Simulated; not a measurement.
Input

```
crystal:
  lattice:
    - [1.8863174532, 1.089065891, 6.677512927]
    - [-1.8863174532, 1.089065891, 6.677512927]
    - [0.0, -2.1781317771, 6.6775129277]
  atoms:
    - { symbol: In, position: [0.0, 0.0, 0.0] }
    - { symbol: Ga, position: [0.5, 0.5, 0.5] }
    - { symbol: As, position: [0.7577463611, 0.7577463611, 0.7577463611] }
    - { symbol: As, position: [0.2422536389, 0.2422536389, 0.2422536389] }
kpoints:
  mp_grid: { grid: [8, 8, 8] }
hamiltonian:
  xc: r2scan
  dispersion: rvv10
scf:
  occupations: { method: fermi_dirac, width: 0.03 }
relax:
  f_tol: 0.01
  cell: {}
  max_steps: 120
output:
  write_density: true
  write_potential: true
  elf: true
  volumetric_format: npy
```

Run with:

```sh
dft run input.yaml --threads 2 --pin off --max-ram 2211MiB --backend cpu --events-out ev --progress --plain --runs-dir out
```

Below, planes, directions and counts refer to the conventional cell (a = 3.86 Å, b = 3.86 Å, c = 19.16 Å, α = 90.00°, β = 90.00°, γ = 120.00°).

The fields are those of the relaxed geometry.

Space group R-3m; a cell that goes back to a database of computed crystals (as listed there, or changed since), not necessarily the ambient phase; started from the LiGaO2-166 prototype, which need not be the ambient phase.

Method: DFT, r2SCAN+rVV10, plane waves, PAW.

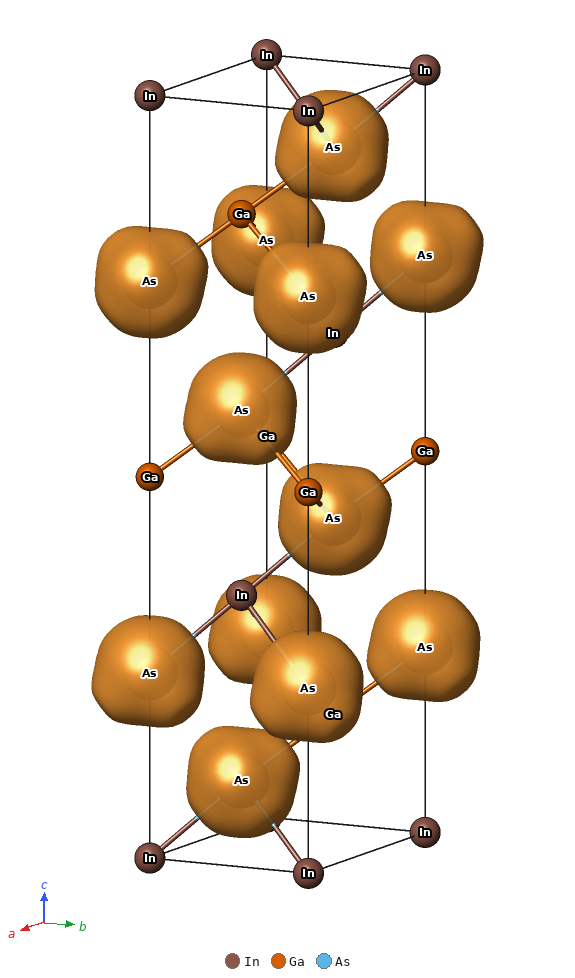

InGaAs2. Isosurface of the electron localisation function at 0.55 (orange), seen at an oblique angle. Core shells and regions of very low density are left out. Sticks mark near contacts.

In a PAW calculation such maps are meaningful between the atoms, not at the nuclei.

Q: Where are the electrons localised?

A: The surface consists of six regions on As in which the atom's valence shell and bonds are merged, counted in one cell of 12 atoms. Any copies at cell faces, edges or corners count once.

Values along some short contacts:
Ga–As (2.67 Å): the ELF is about 0.65 at the midpoint. In–As (2.83 Å): the ELF is about 0.45 at the midpoint and 0.20 at its lowest between the atoms.

Run time: the r2SCAN+rVV10 relaxation behind this (4 atoms in its input) took 3.8 min of wall time on 2 threads of Intel Xeon at 2.5 GHz (Skylake/Cascade Lake), with a peak memory of 0.86 GiB. The host was shared with other jobs. The program was a development build.
